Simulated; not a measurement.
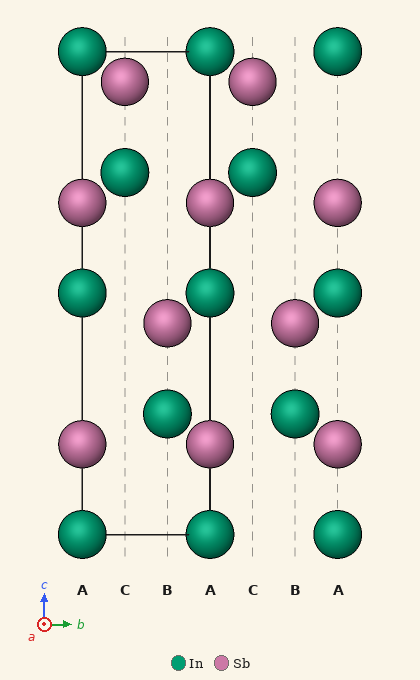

Projection along an edge of the hexagonal mesh, stacking direction c upwards. The dashed lines mark the three columns A (0, 0), B (1/3, 2/3) and C (2/3, 1/3). The sequence starts with the first layer at or above the cell's origin.

System InSb; source of the atomic positions: the end point of a relaxation with DFT, PBE, plane waves, PAW; the starting structure was generated, so it need not be a known form of this composition.

Give the sequence of layers in one repeat, with element and column.

Answer. In(A) – Sb(A) – In(B) – Sb(B) – In(A) – Sb(A) – In(C) – Sb(C) (eight layers in 15.36 Å).

How are the Sb layers alone stacked?

Answer. Sb layers alone: ABAC, a mixed type, (ch) in Jagodzinski's notation.

Which positions between or in the Sb layers do the other atoms fill?

Answer. In: four tetrahedral sites in each hexagonal cell.

What short polytype symbol fits?

Answer. Polytype symbol 4H, the symbol of a tetrahedral polytype (number of double layers in the repeat and lattice).

Heights of the layers:

```csv
layer,atoms (column),height (Å),to next (Å)
1,In(A),0.00,2.87
2,Sb(A),2.87,0.96
3,In(B),3.84,2.88
4,Sb(B),6.72,0.96
5,In(A),7.68,2.87
6,Sb(A),10.55,0.96
7,In(C),11.52,2.88
8,Sb(C),14.40,0.96
```

Run time: the PBE relaxation behind this (8 atoms in its input) took 37 s on 2 threads of AMD EPYC 7R13 (Zen 3), with a peak memory of 0.86 GiB. The command was `dft run input.yaml --threads 2 --pin off --max-ram 20275MiB --backend cpu --events-out ev --progress --plain --runs-dir out`. The host was shared, so the time is rough. The program was a development build.
